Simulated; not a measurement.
GW calculation of LiCl

LiCl (2 atoms in the cell), computed with DFT, HSE06, plane waves, PAW, no spin polarisation (unnamed code).

The structure was built on a prototype by a generator. The geometry comes from this level: r2SCAN. It belongs to a series of runs on one base structure; here: G0W0 settings. Figures and captions count atoms from 1; the log counts them from 0 in places.

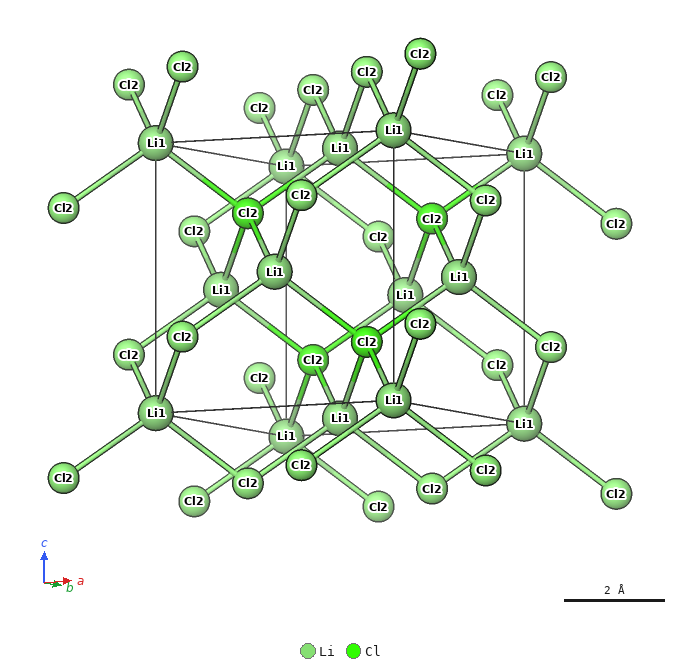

**Figure 1.** The structure as given in the input (ball-and-stick view of the cell 4 times as large as that of the calculation, set on its symmetry axes, seen at an oblique angle; neighbours outside the cell are drawn fainter; atoms are numbered from 1 in the order of the input). Near neighbours in the crystal (not all of them lie inside the picture): Li has 4 Cl at 2.37 Å; Cl has 4 Li at 2.37 Å.

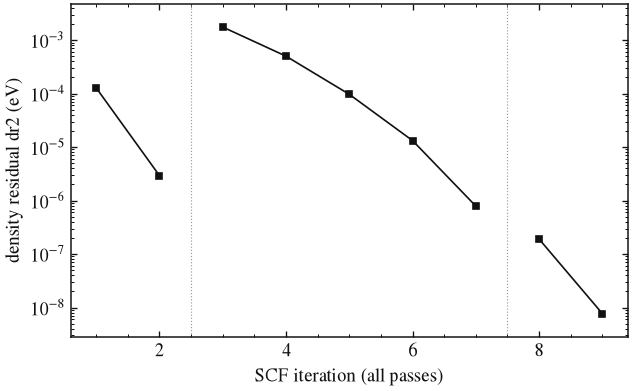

**Figure 2.** Convergence of the self-consistent field: density residual dr2 against the SCF iteration. The run starts with a semilocal functional; after that each stretch between dotted lines is one SCF of the hybrid functional between two exact rebuilds of the exchange operator by the outer loop. Early passes are stopped at a loose threshold. The passes take 2, 5 and 2 iterations.

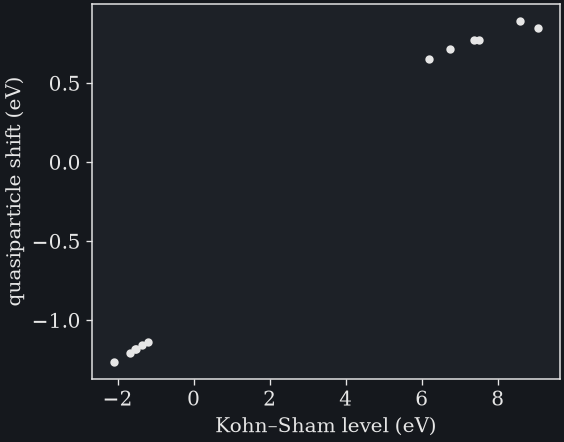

**Figure 3.** Quasiparticle corrections (linearised) against the Kohn–Sham levels, for the bands and k-points computed. On this mesh the gap goes from 7.39 to 9.17 eV.

These pictures come from the run below.

**The input**
```yaml
crystal:
  lattice:
    - [0.0, 2.7330425439, 2.7330425439]
    - [2.7330425439, 0.0, 2.7330425439]
    - [2.7330425439, 2.7330425439, 0.0]
  atoms:
    - { symbol: Li, position: [0.0, 0.0, 0.0] }
    - { symbol: Cl, position: [0.25, 0.25, 0.25] }
kpoints:
  mp_grid: { grid: [4, 4, 4] }
hamiltonian:
  xc: hse06
scf:
  occupations: { method: fixed }
gw:
  n_empty_bands: 60
  ecut_chi: 80
  qp_bands: [v1, c1]
  qp_kpoints: band_edges
  screening: { model: contour_deformation }
```

Launch command:
```bash
dft run input.yaml --threads 4 --pin off --max-ram 3686MiB --backend cpu --events-out ev --progress --plain --runs-dir out
```

**The program's output**
```
Engine: dft, aarch64-unknown-linux-gnu
Pseudopotentials: kind: paw
Pseudopotential: Li, paw, valence charge 3, recommended cutoff 420 eV (normal), Li.paw
Pseudopotential: Cl, paw, valence charge 7, recommended cutoff 420 eV (normal), Cl.paw
Functional definition: HSE06
  parameter a = 0.25
  parameter omega = 0.11/bohr
  exchange = pbe_x - a*pbe_x_sr(omega) + a*exact_x_sr(omega)
  correlation = pbe_c
davidson cushion auto → on  (no smearing: the cushion is to keep the highest requested band from converging to the state above it; pin scf.eigensolver.cushion to override)
Crystal: 2 atoms, lattice volume = 40.829 Å³
Basis set: ecut = 420 eV, 821 PW (Γ)
Bands: 9, of which v1, the nominal top of the filled ones, is band 5 counted from 1 (4 counted from 0)
Symmetry: 24 space group operations
Space group: F-43m (ITA 216), of the structure as read, at distance tolerance 3.4e-5 Å
k-points: 8 of 64 (time reversal used)
Non-local potential: Li, projectors of the file, l = 0: 3, l = 1: 2, l = 2: 1
Non-local potential: Cl, projectors of the file, l = 0: 2, l = 1: 2, l = 2: 2
PAW form: soft (Blöchl's): semilocal exchange-correlation on the pseudo side does not see the compensation charge
PAW frozen core: Cl, regenerated for the run's functional, and the local potential with it (the file was generated under x = pbe(κ = 0.804, μ = 0.2195149727645171), c = pbe(β = 0.06672455060314922))
PAW one-centre angular grid: Li, 110 points (default); XC on 96 Gauss nodes
PAW one-centre angular grid: Cl, 110 points (default); XC on 64 Gauss nodes
Initial density: superposition of atomic densities (neutral atoms: chi_scale 0, normalization atom), corrected by the library's trained network
Initial wavefunctions: pseudopotential atomic-orbital guess
Functional: x = pbe(κ = 0.804, μ = 0.2195149727645171), c = pbe(β = 0.06672455060314922), warm-up for x = pbe(κ = 0.804, μ = 0.2195149727645171) + 0.25 (exact − pbe) at short range (hse, ω = 0.20786987370883472 Å⁻¹), c = pbe(β = 0.06672455060314922); HSE06 as pw.x's `hse` composes it (authors' and Libxc's form: `xc: wpbeh`)
SCF iter   1: F=—  HF=-1287.871565 eV  |F-HF|=—  |Δ(HF+E_count)|=         —  Δρ=5.30e-4  dr2=1.28e-4  ethr=1.77e-3  ⟨swp⟩=2.0  Hψ=583  notcnv=0
preconditioner: auto → none  [insulator: Δε(μ)=6.045 eV  Ē_g=13.916 eV  n_scr=8 (ndim 8)  ℏωp=16.4 eV  f_vac=0.038]
iter 2 solved again at ethr=2.93e-8 eV; its pass at ethr=1.28e-6 eV (dr2=2.93e-6 eV) is discarded
SCF iter   2: F=-1287.871464 eV  HF=-1287.871471 eV  |F-HF|=7.30e-6  |Δ(HF+E_count)|=   9.37e-5  Δρ=1.21e-4  dr2=2.93e-6  ethr=2.93e-8  ⟨swp⟩=2.6  Hψ=416  notcnv=0
SCF 1 stopped early in 2 iterations: F = -1287.871464 eV  dr2 = 2.93e-6
  greatest PAW one-centre occupation: 1.000 electrons in one spin orbital (limit 2), on the Li atom at site 0 (counted from 0), in its partial waves of l = 0
Initial density: handed on by an earlier stage of this run
Initial wavefunctions: those handed on with the density
Functional: x = pbe(κ = 0.804, μ = 0.2195149727645171) + 0.25 (exact − pbe) at short range (hse, ω = 0.20786987370883472 Å⁻¹), c = pbe(β = 0.06672455060314922); HSE06 as pw.x's `hse` composes it (authors' and Libxc's form: `xc: wpbeh`)
Exchange kernel: α = 0.2500, screened, ω = 0.2079 Å⁻¹, Wigner–Seitz truncation, v(0) = 1021.5919 eV·Å³, q-mesh 4×4×4, nearest image of the exchange supercell L = 15.46 Å, pair-density grid 15×15×15, without the augmentation charges, whose exchange is taken in its separable form by FFT convolution over the k-point mesh (sized by the pseudopotential files, 24×24×24 at the most), smooth part of the exact exchange by density-matrix convolution
Frozen-core exchange: fock
SCF iter   1: F=—  HF=-1288.724679 eV  |F-HF|=—  |Δ(HF+E_count)|=         —  Δρ=2.74e-3  dr2=1.75e-3  ethr=2.93e-7  ⟨swp⟩=7.6  Hψ=421  notcnv=0
preconditioner: auto → none  [insulator: Δε(μ)=7.364 eV  Ē_g=15.784 eV  n_scr=8 (ndim 8)  ℏωp=16.4 eV  f_vac=0.037]
SCF iter   2: F=—  HF=-1288.724185 eV  |F-HF|=—  |Δ(HF+E_count)|=   4.95e-4  Δρ=1.27e-3  dr2=5.00e-4  ethr=2.93e-7  ⟨swp⟩=3.4  Hψ=251  notcnv=0
SCF iter   3: F=—  HF=-1288.724074 eV  |F-HF|=—  |Δ(HF+E_count)|=   1.11e-4  Δρ=4.25e-5  dr2=9.68e-5  ethr=2.93e-7  ⟨swp⟩=3.0  Hψ=248  notcnv=0
SCF iter   4: F=—  HF=-1288.725133 eV  |F-HF|=—  |Δ(HF+E_count)|=   1.06e-3  Δρ=1.88e-4  dr2=1.32e-5  ethr=1.22e-8  ⟨swp⟩=4.9  Hψ=330  notcnv=0  defer=1
SCF iter   5: F=-1288.725130 eV  HF=-1288.725130 eV  |F-HF|=9.29e-8  |Δ(HF+E_count)|=   2.81e-6  Δρ=3.16e-5  dr2=7.87e-7  ethr=1.22e-8  ⟨swp⟩=3.1  Hψ=249  notcnv=0
SCF 2 stopped early in 5 iterations: F = -1288.725130 eV  dr2 = 7.87e-7
  greatest PAW one-centre occupation: 0.999 electrons in one spin orbital (limit 2), on the Li atom at site 0 (counted from 0), in its partial waves of l = 0
hybrid outer 1: dexx = +1.089e-3 eV, tail = 3.85e-6 eV
Exchange kernel: α = 0.2500, screened, ω = 0.2079 Å⁻¹, Wigner–Seitz truncation, v(0) = 1021.5919 eV·Å³, q-mesh 4×4×4, nearest image of the exchange supercell L = 15.46 Å, pair-density grid 15×15×15, without the augmentation charges, whose exchange is taken in its separable form by FFT convolution over the k-point mesh (sized by the pseudopotential files, 24×24×24 at the most), smooth part of the exact exchange by density-matrix convolution
Frozen-core exchange: fock
SCF iter   1: F=—  HF=-1288.725145 eV  |F-HF|=—  |Δ(HF+E_count)|=         —  Δρ=2.20e-5  dr2=1.90e-7  ethr=1.93e-7  ⟨swp⟩=2.2  Hψ=178  notcnv=0
preconditioner: auto → none  [insulator: Δε(μ)=7.386 eV  Ē_g=15.787 eV  n_scr=8 (ndim 8)  ℏωp=16.4 eV  f_vac=0.039]
iter 2 solved again at ethr=2.42e-11 eV; its pass at ethr=1.72e-9 eV (dr2=2.42e-9 eV) is discarded
SCF iter   2: F=-1288.725145 eV  HF=-1288.725145 eV  |F-HF|=2.44e-9  |Δ(HF+E_count)|=   6.26e-8  Δρ=5.23e-6  dr2=7.68e-9  ethr=2.42e-11  ⟨swp⟩=2.6  Hψ=436  notcnv=0
SCF 3 converged in 2 iterations: F = -1288.725145 eV  dr2 = 7.68e-9
hybrid outer 2: dexx = +5.761e-8 eV, tail = 1.76e-8 eV, Δε = 9.10e-4 eV (about 7.42e-5 eV left of the loop's levels)
NSCF: frozen V_eff on 8 k-points
Exchange-term sweep: 0 of 8 (spin, k) points
Exchange-term sweep: 1 of 8 (spin, k) points
Exchange-term sweep: 2 of 8 (spin, k) points
Exchange-term sweep: 3 of 8 (spin, k) points
Exchange-term sweep: 4 of 8 (spin, k) points
Exchange-term sweep: 5 of 8 (spin, k) points
Exchange-term sweep: 6 of 8 (spin, k) points
Exchange-term sweep: 7 of 8 (spin, k) points
Exchange-term sweep: 8 of 8 (spin, k) points
G₀W₀ screening: q 1/8
G₀W₀ screening: q 2/8 (q-point 5)
G₀W₀ screening: q 3/8 (q-point 6)
G₀W₀ screening: q 4/8 (q-point 2)
G₀W₀ screening: q 5/8 (q-point 4)
G₀W₀ screening: q 6/8 (q-point 8)
G₀W₀ screening: q 7/8 (q-point 3)
G₀W₀ screening: q 8/8 (q-point 7)
G₀W₀ self-energy: k 1/6
G₀W₀ self-energy: k 2/6
G₀W₀ self-energy: k 3/6
G₀W₀ self-energy: k 4/6
G₀W₀ self-energy: k 5/6
G₀W₀ self-energy: k 6/6
NSCF: frozen V_eff on 1 k-points
hybrid SCF converged: 2 outer / 7 inner (+2 warm-up), last move |dexx| = 5.76e-8 eV, tail = 1.76e-8 eV
Stability not checked: this state was not tested for a lower state beside it, because the functional holds exact exchange (a hybrid, or Hartree-Fock), whose exchange loop this test does not read (fock_operator; see scf.lower_state_search)
Free energy (F): -1288.725145 eV
Frozen-core exchange: fock
Harris-Foulkes:  -1288.725145 eV  (|F-HF|=2.44e-9)
Internal energy: -1288.725145 eV  (E = F + TS)
E sigma→0 (E₀):  -1288.725145 eV
Fermi energy:    -1.206078 eV
--- Per-component energies (eV) ---
  E_band       = -136.042116
  E_kinetic    = 183.862284
  E_local      = -396.088317  (includes V_loc(G=0)·N_el)
  E_nonlocal   = -4.815970
  E_hartree    = 122.941844
  E_xc         = -95.414788
  E_vxc        = -109.270248  (∫ρ·V_xc dr)
  E_exx        = -26.874698  (= α·E_x^exact, valence–valence)
  E_paw        = -677.592700  (= ΣΔE_a)
  E_vpaw       = -1.865038  (= ΣTr[D̂ρ^β])
  E_aug_tail   = 0.000102  (compensation charges beyond the density's cutoff)
  E_ewald      = -394.631751
  E_core_change = -0.111150  (= ΣΔE_core)
  E_smearing   = -0.000000  (= −TS)
  E_closure    = -0.000000  (closes the sum)
  Σ components = -1288.725145   (vs F -1288.725145, Δ=2.27e-13)
--- Band table (eV; the first three rows and the last of 8) ---
  k-point 0: bands = ["-46.7331", "-15.1367", "-1.2061", "-1.2061", "-1.2061", "6.1803", "10.4849"]
  k-point 1: bands = ["-46.7321", "-14.9792", "-2.4086", "-1.3682", "-1.3682", "7.5003", "10.7777"]
  k-point 2: bands = ["-46.7312", "-14.8099", "-3.3806", "-1.5186", "-1.5186", "8.5868", "10.6223"]
  k-point 7: bands = ["-46.7306", "-14.7046", "-2.7153", "-2.4330", "-2.2441", "8.2838", "10.9894"]
  guard bands above this table: 2 of the run's 9 bands. The solve was not asked for them (output.publish_guard_bands: true or output.eigenvalues: true publishes all)
--- G₀W₀: contour deformation, 5 samples at zero and on the imaginary axis and 2 off it, 64 q-points, 60 empty bands' worth ---
  eigenvalues of the whole cell's RPA ε∞ on this k-mesh (on a slab, of 1 + 4πα/V) = 2.1213, 2.1213, 2.1213; static W/v taken at q = 0 is 0.471405
  gw.qp_kpoints: band_edges: 6 of 8 stored k-points solved, in 1 pass; an edge of the gap read off the rows below is read off those points alone
    valence top: of the k-points left out ik 4 came nearest to being solved in a further pass, in band 5 (counted from 1, as in the quasiparticle table): it holds the edge there only if its correction is more favourable than any solved in that band by at least 0.621 eV; those differ by 0.122 eV
    conduction bottom: of the k-points left out ik 4 came nearest to being solved in a further pass, in band 6 (counted from 1, as in the quasiparticle table): it holds the edge there only if its correction is more favourable than any solved in that band by at least 1.902 eV; those differ by 0.235 eV
    ik  band        ε_KS         Σx   Σc(E_QP)       V_xc       Z   E_QP_lin       E_QP  E_QP is
     0     5     -1.2061   -21.2022     2.2692   -17.8056  0.8356    -2.3425    -2.3335  root
     0     6      6.1803    -4.4015    -2.9166    -7.9707  0.8788     6.8352     6.8329  root
     1     5     -1.3682   -21.0393     2.2853   -17.6050  0.8351    -2.5267    -2.5172  root
     1     6      7.5003    -4.7095    -2.9822    -8.4610  0.8740     8.2731     8.2696  root
     2     5     -1.5186   -20.9133     2.3049   -17.4390  0.8345    -2.6980    -2.6880  root
     2     6      8.5868    -4.3047    -3.0299    -8.2220  0.8750     9.4788     9.4741  root
     3     5     -1.6828   -20.6634     2.3116   -17.1581  0.8343    -2.8871    -2.8765  root
     3     6      7.3796    -4.2719    -2.9278    -7.9724  0.8754     8.1558     8.1524  root
     5     5     -1.5289   -20.8811     2.3016   -17.4093  0.8345    -2.7091    -2.6991  root
     5     6      9.0656    -4.8188    -3.0836    -8.7462  0.8674     9.9141     9.9094  root
     6     5     -2.1049   -20.2875     2.3639   -16.6741  0.8326    -3.3667    -3.3545  root
     6     6      6.7370    -2.9984    -2.7889    -6.5005  0.8820     7.4530     7.4503  root
```

**Key numbers**

| quantity | value |
| --- | --- |
| outcome | converged |
| space group (tolerance 0.01 Å) | F-43m (216) |
| electrons treated | 10 |
| free energy | −1288.7251 eV |
| Fermi energy | −1.206 eV |
| gap on the k-point mesh | 7.39 eV |
| quasiparticle gap on the mesh | 9.17 eV |
| hardware | 4 threads of an Arm (aarch64) CPU, shared host |
| wall time | 14 s (CPU time 41 s) |
| peak memory | 0.51 GiB |

Settings noted for this run: G0W0 settings. The GW levels are not extrapolated in basis or mesh.
